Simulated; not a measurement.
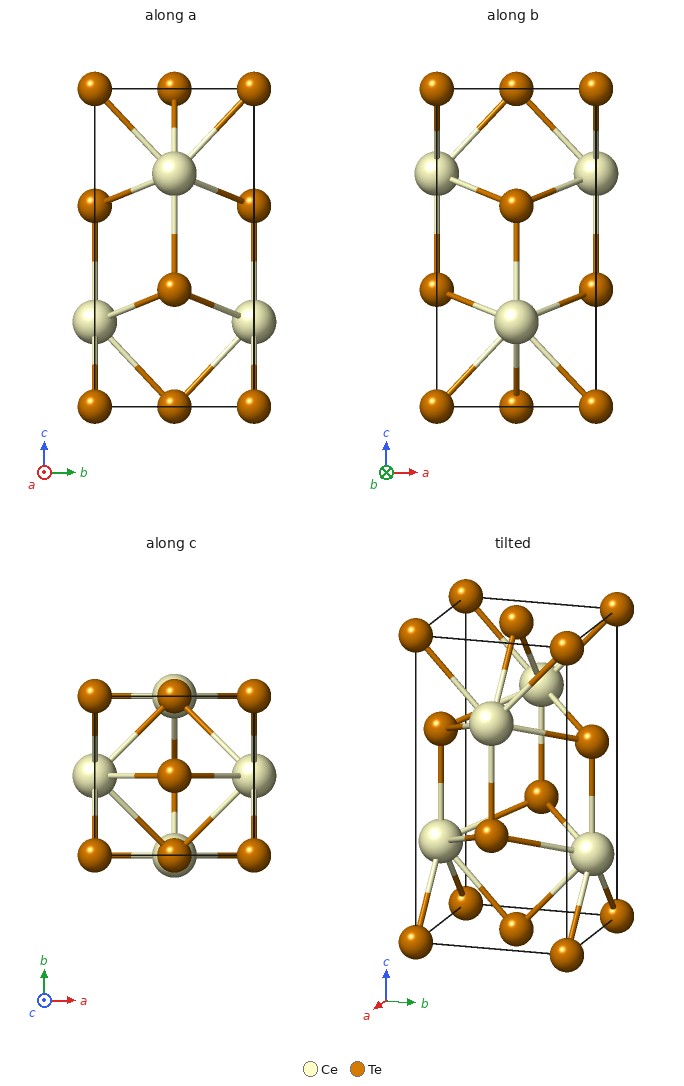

The figure gives a ball-and-stick picture of the atoms, viewed along the a axis, along the b axis, along the c axis and slightly off an axis. The conventional unit cell is outlined; an atom on or near a face, edge or corner is repeated at each equivalent position.

Lattice parameters: a = 4.550 Å, b = 4.550 Å, c = 9.077 Å, α = 90.00°, β = 90.00°, γ = 90.00°.

Write down what is shown as a table of Wyckoff sites, with free fractional coordinates to two decimals.

Answer. Space group P4/nmm:1 (No. 129).
```csv
atom,site,x,y,z
Ce,2c,0.50,0.00,0.27
Te,2c,0.50,0.00,0.63
Te,2a,0.00,0.00,0.00
```

The structure was taken from a structure type filled with these elements by a generator (whether the compound takes this form wasn't checked). The geometry comes from a coarse first relaxation with DFT PBE+U, scalar-relativistic, plane waves, PAW.

Time and hardware: the PBE+U cell relaxation behind this (6 atoms in its input) took 50 s of wall time on 8 threads of Arm Neoverse N1, with a peak memory of 1 GiB. The host was shared, so the time is rough. The program was a development build.
